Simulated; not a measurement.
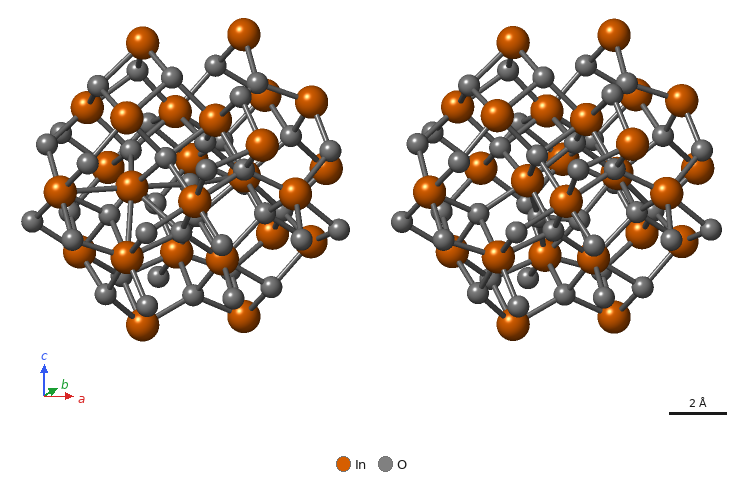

Two geometries of a defect cell of composition In₃₂O₄₉ (cell charge −1), drawn at one scale. One is the start of a relaxation, the other its converged end. A ball-and-stick model of the atoms within 5.8 Å of the atom that moves most (axes of the cell of the calculation (origin shifted)), seen slightly off an axis.

The calculation used an electronic-structure code, DFT, PBEsol, PAW, plane waves. Settings: plane-wave cutoff 420 eV; k-point mesh 1 × 1 × 1; mesh shifted by (0.25, 0.25, 0.25); collinear spin; atoms relaxed in a fixed cell; force threshold 0.03 eV/Å; at most 80 steps.

> Which geometry has the lower energy?

The right one is the relaxed one. The largest move is that of an O atom, 1.70 Å along [−2 1 −3]. By element the largest moves are O 1.70 Å, In 0.96 Å. The cell doesn't change. Near-neighbour distances that change, for instance: O–O 1.578 → 3.106 Å, In–O 3.498 → 2.168 Å, In–In 2.682 → 3.708 Å, In–O 3.194 → 2.225 Å. New near contacts form, among them: In–O (3.19 → 2.22 Å). Bond angles that change, for instance: In–O–O 149.4° → 67.9°, O–In–O 76.8° → 156.1°, In–O–O 71.6° → 123.0°. After 17 geometry steps the energy has fallen by 24.583 eV per cell of the calculation. Largest force component: 72 eV/Å at the start, 0.024 eV/Å at the end. The program noted that the starting moments weren't kept.

Limits of the set-up: the cell is charged, on a uniform background, and energies carry no finite-size correction.

Time and hardware: the PBEsol relaxation behind this (81 atoms in its input) took 35 s of wall time on one NVIDIA GB300 GPU, with 8 threads of Arm Neoverse V2. Command: `dft run in.yaml --threads 8 --pin off --max-ram 118750MiB --runs-dir r --events-out ev --progress --plain --backend cuda --devices 0,`. The host was shared with other jobs. The program was a development build.
